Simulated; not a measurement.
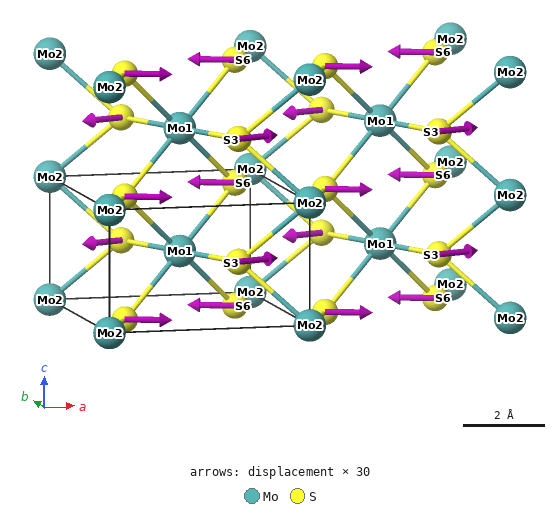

This is a relaxation of a crystal of MoS2 (built on the MgF2-58 type type). The starting structure is drawn; purple arrows show the displacements (the part carried along by the change of the cell is left out), magnified 30 times.

Style: ball-and-stick. Shown: the cell of the calculation, repeated 2 × 1 × 2 with one cell outlined, slightly off an axis.

The calculation used DFT, r2SCAN+rVV10, plane waves, PAW.

Input
```yaml
crystal:
  lattice:
    - [5.1656227904, 0.0, 0.0]
    - [0.0, 5.9480666636, 0.0]
    - [0.0, 0.0, 3.1014637968]
  atoms:
    - { symbol: Mo, position: [0.5, 0.5, 0.5] }
    - { symbol: Mo, position: [0.0, 0.0, 0.0] }
    - { symbol: S, position: [0.6846879316, 0.1361818647, 0.5] }
    - { symbol: S, position: [0.3153120684, 0.8638181353, 0.5] }
    - { symbol: S, position: [0.1846879316, 0.3638181353, 0.0] }
    - { symbol: S, position: [0.8153120684, 0.6361818647, 0.0] }
kpoints:
  mp_grid: { grid: [4, 4, 8] }
hamiltonian:
  xc: r2scan
  dispersion: rvv10
scf:
  occupations: { method: fermi_dirac, width: 0.03 }
relax:
  f_tol: 0.01
  cell: {}
  max_steps: 120
output:
  write_density: true
  write_potential: true
  elf: true
  volumetric_format: npy
```

Launched with:
```bash
dft run input.yaml --threads 2 --pin off --max-ram 29491MiB --backend cpu --events-out ev --progress --plain --runs-dir out
```

### What did the optimiser do to the structure, and how much energy did it gain?

After 5 accepted moves (7 points after the start) the energy has fallen by 7.0 meV per atom. The largest force component goes from 0.082 to 0.00034 eV/Å. The pressure goes from 3.69 to 0.00 GPa. The line search rejected the trial step at point 4 of the run, counted from 0. At 1 point the geometry stayed and the basis and grid were re-selected for the new cell (energy shift of 0.1 meV per atom at most each time). The largest moves relative to the cell, 0.040 Å, are those of S3, S4, S5 and S6. S4 goes along [−3 −1 0]. Mo stays in place. Cell: a 5.166 → 5.213 Å (+0.9 %), b 5.948 → 5.987 Å (+0.7 %), c 3.101 → 3.155 Å (+1.7 %). Volume +3.3 %. Among the contacts that change: Mo1–S3 2.365 → 2.384 Å, Mo1–S5 2.390 → 2.399 Å. The space group stays Pnnm (No. 58). Cost: 91 s on 2 threads of AMD EPYC 7R13 Processor (Zen 3), on a shared host, peak memory 0.78 GiB.
